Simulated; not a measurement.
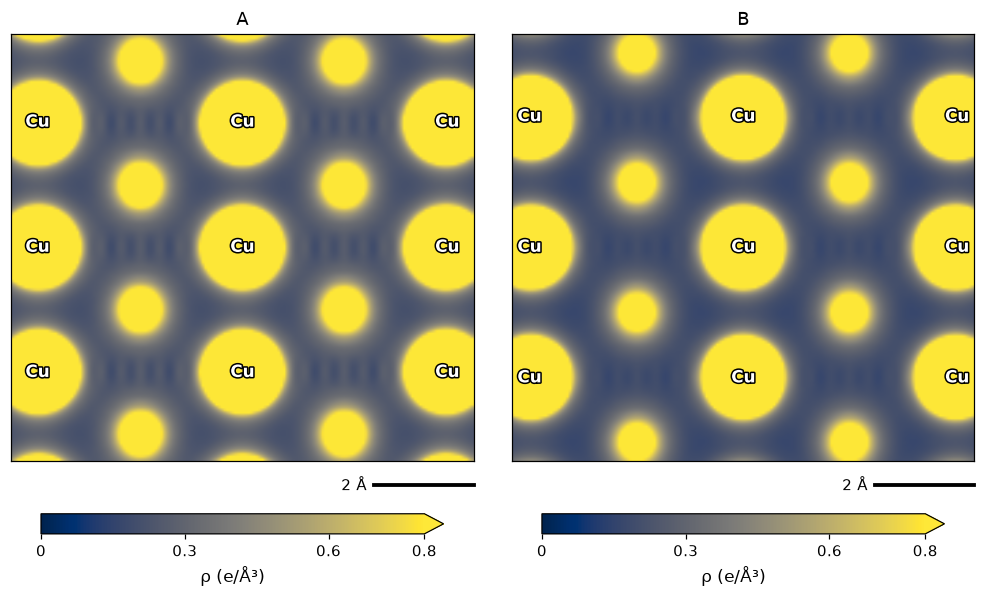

Cu. The valence charge density (pseudo) of two cells that differ in size, on the (11̄0) plane of each (indices in the axes of the calculation cell), at one length scale and on one colour scale; one has 11.2 and the other 12.7 Å³ an atom.

Method: DFT, BLYP, plane waves (420 eV) with PAW, scalar-relativistic.

The density is the valence pseudo-density of a PAW calculation; it isn't the true density close to the nuclei.

The larger cell:

```cif
data_structure
_symmetry_space_group_name_H-M 'P 1'
_symmetry_Int_Tables_number 1
_cell_length_a 2.6184
_cell_length_b 2.6184
_cell_length_c 4.2871
_cell_angle_alpha 90.008
_cell_angle_beta 90.008
_cell_angle_gamma 120.008
_cell_volume 25.45
loop_
_atom_site_label
_atom_site_type_symbol
_atom_site_fract_x
_atom_site_fract_y
_atom_site_fract_z
_atom_site_occupancy
Cu1 Cu 0.04166 0.95834 0.00000 1
Cu2 Cu 0.70834 0.29166 0.50000 1
```

The smaller cell: a = 2.509 Å, b = 2.509 Å, c = 4.108 Å, α = 90.01°, β = 90.01°, γ = 120.01°.

### Which is the denser cell? Describe the effect of the change.

Panel A is the smaller cell, by 12 % in volume. From the larger cell to the smaller, the shortest Cu–Cu contact goes from 2.62 to 2.51 Å, and the density at its midpoint from 0.23 to 0.29 e/Å³; the pressure goes from −0.2 to 20 GPa.

Time and hardware: two timed runs behind this (BLYP equation of state; inputs of 2 atoms) took 9.8 s of wall time each, on 2 threads of Arm Neoverse V1. The hosts were shared, and the program was a development build.
